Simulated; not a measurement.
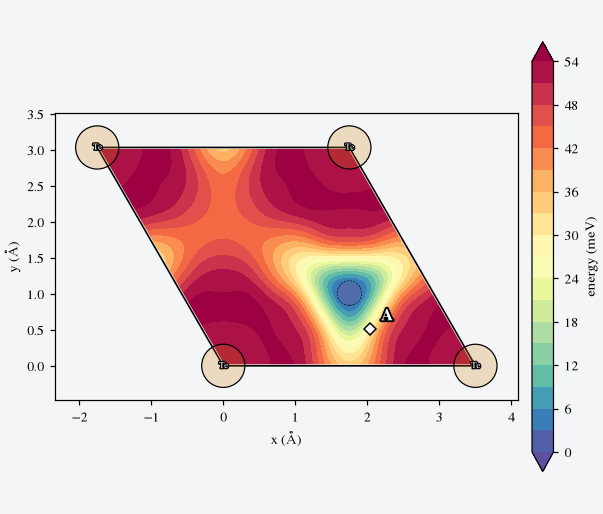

Li on a two-dimensional sheet of Te₂Mo of the 1H type (3 atoms of substrate and one adsorbate in a 1 × 1 cell). Li is moved over the surface cell; relaxed at each place: the height of the adsorbate's atoms; substrate rigid; the origin of the map has the adsorbate above Te2. Places are given modulo a cell vector. The map is drawn in real space over the plane of the surface. The scan uses a 6 × 6 grid; 10 points were computed and 26 follow by symmetry. Energies: meV, counted from the lowest grid point. With one adsorbate in each 1 × 1 cell, its nearest image is 3.5 Å away, so neighbouring adsorbates interact. All numbers below come from an electronic-structure code, DFT PBE+D3(BJ), scalar-relativistic, plane waves, PAW. Settings: cutoff 420 eV, k-mesh 9×9×1, gaussian smearing 0.05 eV, spin-polarised.

Drawn: filled contours, labelled circles for the atoms of the top layer and small ones for the second layer, the outline of one cell of the plane, one colour for all values above the top of the scale, the point A. Between grid points the surface is interpolated.

Q: Which way does the force act at A, and how strong is it?

A: A, at (4/6, 1/6) of the cell vectors, is not a stationary point. The computed force is 0.083 eV/Å in the plane, pointing up and left in the picture (components −0.073 and 0.041 eV/Å).

PAW datasets: the set soft_1.

The run behind this (4 atoms in its input) took 38 min (wall time) on one thread of Arm Neoverse N1. The command was `dft run input.yaml --threads 1 --pin off --max-ram 3072MiB --backend cpu --events-out ev --progress --plain --runs-dir out`. The host was shared with other jobs. The program was a development build.
